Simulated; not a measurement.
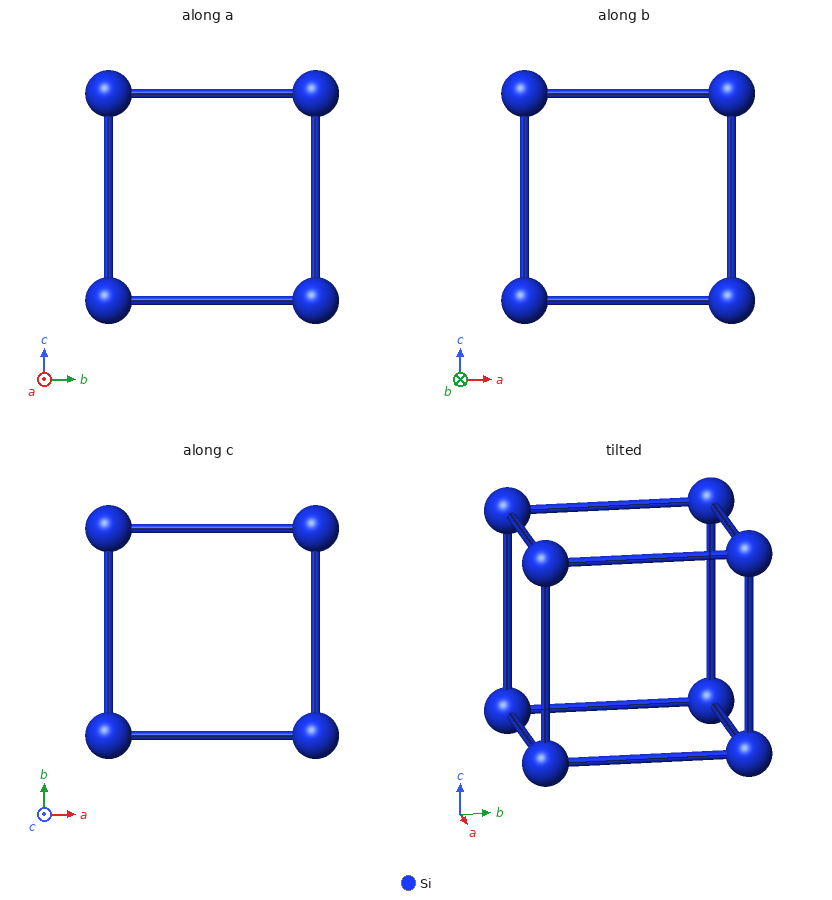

The image is a ball-and-stick drawing of a crystal, viewed along the a axis, along the b axis, along the c axis and slightly off an axis. The wireframe shows the conventional unit cell.

Lattice parameters: a = 2.5323 Å, b = 2.5323 Å, c = 2.5323 Å, α = 90.000°, β = 90.000°, γ = 90.000°.

From the views, write a CIF with its space group and independent sites.

```cif
data_structure
_symmetry_space_group_name_H-M 'P m -3 m'
_symmetry_Int_Tables_number 221
_cell_length_a 2.5323
_cell_length_b 2.5323
_cell_length_c 2.5323
_cell_angle_alpha 90.000
_cell_angle_beta 90.000
_cell_angle_gamma 90.000
_cell_volume 16.24
loop_
_atom_site_label
_atom_site_type_symbol
_atom_site_symmetry_multiplicity
_atom_site_Wyckoff_symbol
_atom_site_fract_x
_atom_site_fract_y
_atom_site_fract_z
_atom_site_occupancy
Si1 Si 1 a 0.0000 0.0000 0.0000 1
```

Provenance: a structure type filled with this element by a generator (whether the element takes this form wasn't checked). Relaxation method: DFT PBE, scalar-relativistic, plane waves, PAW.

Cost: the PBE cell relaxation behind this took 2.3 min of wall time on one thread (processor not recorded). The program was a development build.
